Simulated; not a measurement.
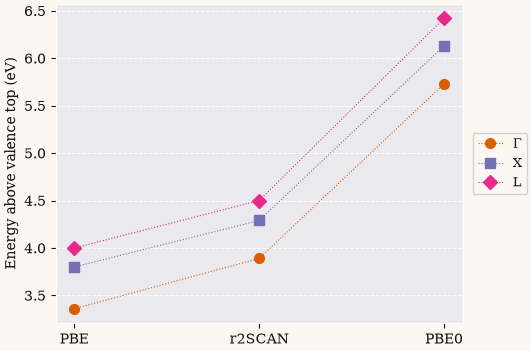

Lowest conduction level at each named k point, counted from the valence-band top at X, by several methods on one cell of fluorite-type ZrO₂, space group Fm-3m, 3 atoms in the primitive cell, relaxed with r2SCAN; cubic a = 5.089 Å. All runs are without spin-orbit coupling and carry no moments. The cell is at 4 GPa in PBE.

| method | program | Γ (eV) | X (eV) | L (eV) |
| --- | --- | --- | --- | --- |
| PBE | unnamed code | 3.36 | 3.80 | 4.00 |
| r2SCAN | unnamed code | 3.89 | 4.29 | 4.50 |
| PBE0 | unnamed code | 5.73 | 6.13 | 6.42 |

Q: What does G0W0@PBE give? It was run as: PBE, built-in PAW set, 6×6×6 k mesh, 420 eV cutoff, fixed occupations, G0W0 with empty bands 98, screening cutoff 120 eV and frequency treatment contour deformation.

A: It starts from PBE, whose row gives 3.36 eV at Γ. G0W0@PBE gives 4.70 eV at Γ, 5.08 eV at X and 5.41 eV at L, which is +1.34 eV from PBE at Γ.

Q: Does G0W0@PBE shift these levels rigidly from PBE?

A: The shifts are +1.34 eV at Γ, +1.28 eV at X and +1.41 eV at L: a spread of 0.13 eV on a mean of 1.34 eV, so one shift describes them well.

Q: How do the methods rank at Γ?

A: From low to high: PBE 3.36, r2SCAN 3.89, G0W0@PBE 4.70, PBE0 5.73 eV.

Settings. PBE: built-in PAW set, 8×8×8 k mesh, 420 eV cutoff, Fermi-Dirac smearing of 0.02 eV. r2SCAN: built-in PAW set, 8×8×8 k mesh, 500 eV cutoff, fixed occupations. PBE0: built-in PAW set, 6×6×6 k mesh, 420 eV cutoff, fixed occupations.

These are four of the 5 methods that were run on this cell. The usual form of ZrO2 is monoclinic (baddeleyite). LDA, GGA and most meta-GGA functionals understate gaps. r2SCAN and PBE0: the PAW data sets were made with another functional. The GW values are at finite bands, cutoffs and mesh, short of the basis limit.

Cost: 4 timed runs behind this (inputs of 3 atoms) took 0.91 to 33 s of wall time each, on 2 threads of AMD EPYC 7R13 (Zen 3), plus one NVIDIA H100 GPU for 2 of the runs. Among them: PBE band structure, 0.91 s on 2 threads; r2SCAN single point, 1.6 s on 2 threads; PBE0 single point, 33 s on one NVIDIA H100 GPU, with 2 threads. This isn't a like-for-like benchmark. The hosts were shared with other jobs. The program was a development build.
